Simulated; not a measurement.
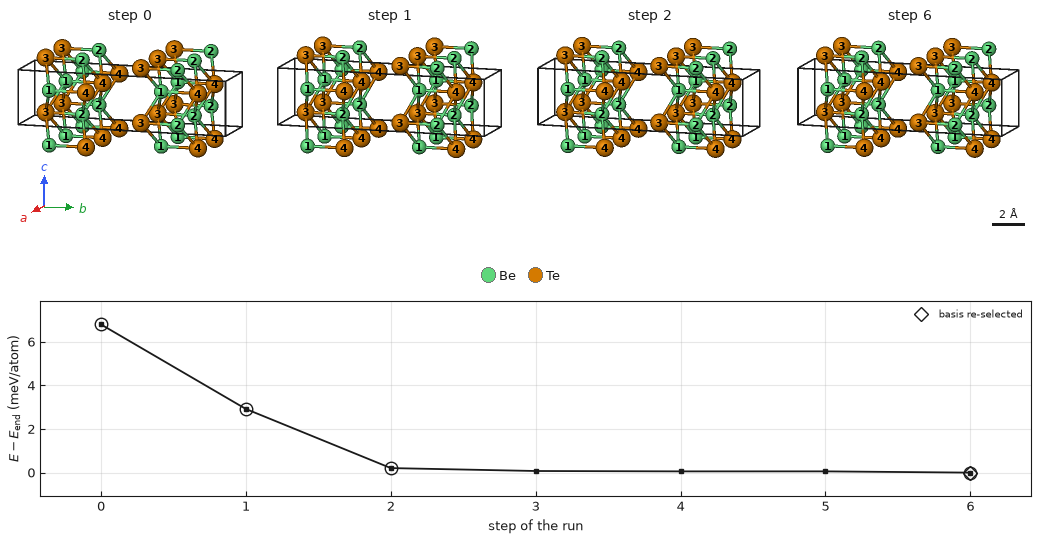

Frames of a relaxation of solid BeTe (built on the TlCl-63 type type), marked on the history of the run. A ball-and-stick model of the conventional cell (2 times the calculation's cell), seen slightly off an axis. Lengths and directions refer to the drawn axes.

Theory: DFT, r2SCAN+rVV10, plane waves, PAW. Set-up: plane-wave cutoff 500 eV; k-point mesh 6 × 6 × 6; occupations fermi dirac; smearing width 0.03 eV; no spin polarisation; cell and atoms relaxed; force threshold 0.01 eV/Å; at most 120 steps.

Describe the path.

Answer. The energy falls by 6.8 meV per atom in 5 accepted moves (6 points after the start). Largest force component: 0.044 eV/Å at the start, 0.00044 eV/Å at the end. The pressure goes from 1.44 to −0.01 GPa. The SCF was repeated once at an unchanged geometry on a basis and grid sized afresh for the cell, which shifted the energy by 0.1 meV per atom at most. The largest moves relative to the cell, 0.039 Å, are those of Be1 and Be2. Be1 goes along −b. By element the largest moves are Be 0.039 Å, Te 0.001 Å. The drawn cell changes as follows: a 3.541 → 3.577 Å (+1.0 %), b 13.842 → 13.604 Å (−1.7 %), c 3.545 → 3.658 Å (+3.2 %); the volume changes by +2.4 %. Among the contacts that change: Be1–Te3 2.627 → 2.662 Å. Bond angles that change, for instance: Te4–Be2–Te4 145.0° → 147.8°, Be2–Te4–Be2 145.0° → 147.8°. The space group stays Cmcm (No. 63). Energy changes below include the shifts from bases selected anew. From step 0 to 1: Be atoms move most (0.06 Å), volume +5.7 %, energy −3.9 meV per atom. From step 1 to 2: Te atoms move most (0.03 Å), volume −2.5 %, energy −2.7 meV per atom. From step 2 to 6: volume −0.6 %, energy −0.2 meV per atom.

| step | E − E(0), meV/atom | largest force component, eV/Å | pressure, GPa | volume, Å³/atom | note |
| --- | --- | --- | --- | --- | --- |
| 0 | 0.00 | 0.0438 | 1.44 | 21.719 |  |
| 1 | -3.88 | 0.1020 | -0.85 | 22.956 |  |
| 2 | -6.59 | 0.0418 | -0.22 | 22.389 |  |
| 3 | -6.72 | 0.0041 | -0.02 | 22.275 |  |
| 4 | -6.74 | 0.0010 | 0.02 | 22.226 |  |
| 5 | -6.74 | 0.0004 | -0.01 | 22.248 |  |
| 6 | -6.80 | 0.0004 | -0.01 | 22.248 | same geometry, new basis |

Timing: the r2SCAN+rVV10 relaxation behind this (4 atoms in its input) took 70 s of wall time on 2 threads of Arm Neoverse V2, with a peak memory of 0.69 GiB. Launch command: `dft run input.yaml --threads 2 --pin off --max-ram 2211MiB --backend cpu --events-out ev --progress --plain --runs-dir out`. The host was shared with other jobs. The program was a development build.
